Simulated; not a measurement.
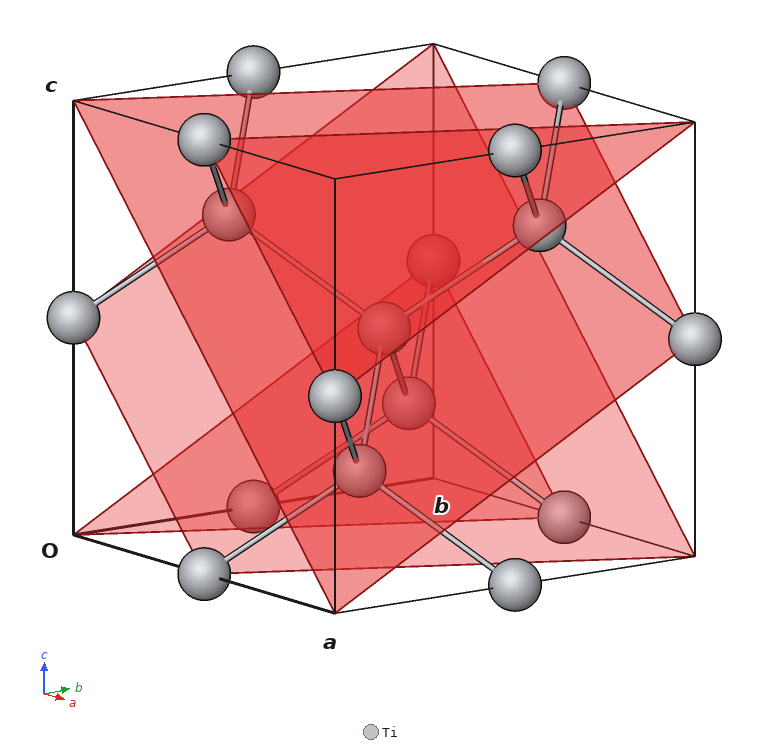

Crystal: Ti, the input geometry of an electronic-structure calculation (not necessarily at equilibrium); the starting structure was generated, so it need not be a known form of this composition. Every member of one family of equally spaced planes, hx + ky + lz = a whole number, that cuts the unit cell is shaded (one member passes through the origin O). All values are computed from the atomic coordinates in the standard setting (tolerance 0.002 Å).

a = 6.118 Å, b = 6.118 Å, c = 6.118 Å, α = 90.00°, β = 90.00°, γ = 90.00°.

### What are the Miller indices?

(2 −1 2); the opposite sign names the same planes. The member next to the origin meets the axes a at 1/2, b at −1, c at 1/2.

### What is the spacing?

d = 2.039 Å.

### Which atoms of the cell lie in these planes (within 0.03 Å)?

2 of the 8 Ti.

A run of the calculation behind this (2 atoms in its input) took 60 s of wall time on 2 threads of AMD EPYC 7571, with a peak memory of 0.68 GiB. The host was shared, so the time is rough. The program was a development build.
